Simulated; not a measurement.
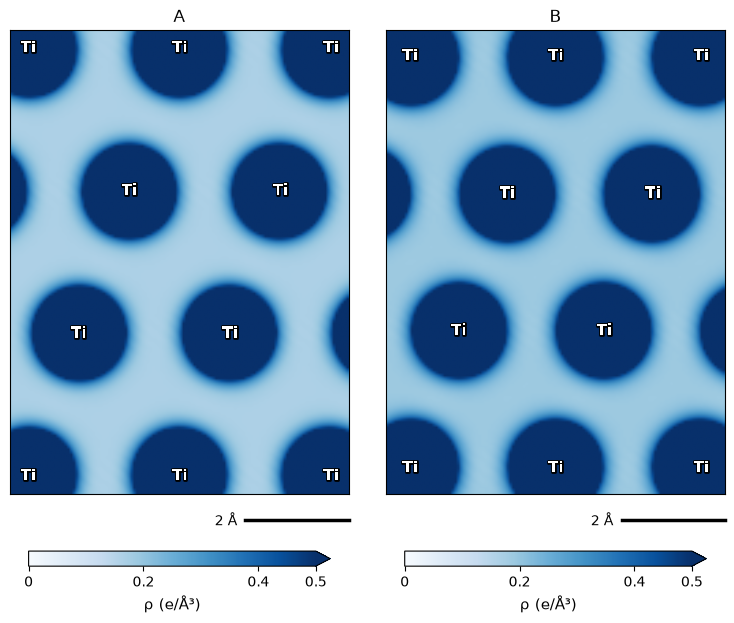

Ti. The valence electron density of two cells that differ in size, on the (011̄) plane of each (indices in the axes of the calculation cell), at one length scale and on one colour scale; one has 17.3 and the other 19.3 Å³ an atom.

Method: DFT, r2SCAN, plane waves (500 eV) with PAW, scalar-relativistic.

**Which panel shows the smaller cell, and what does the compression change?**

Panel B is the smaller cell, by 11 % in volume. From the larger cell to the smaller, the shortest Ti–Ti contact goes from 2.93 to 2.82 Å, and the density at its midpoint from 0.16 to 0.18 e/Å³.

Run times: of two timed runs behind this, the shorter needed 5.3 s of wall time and the longer 13 s, on one thread of Intel Xeon Platinum 8259CL (Skylake/Cascade Lake). Shared hosts; development build.
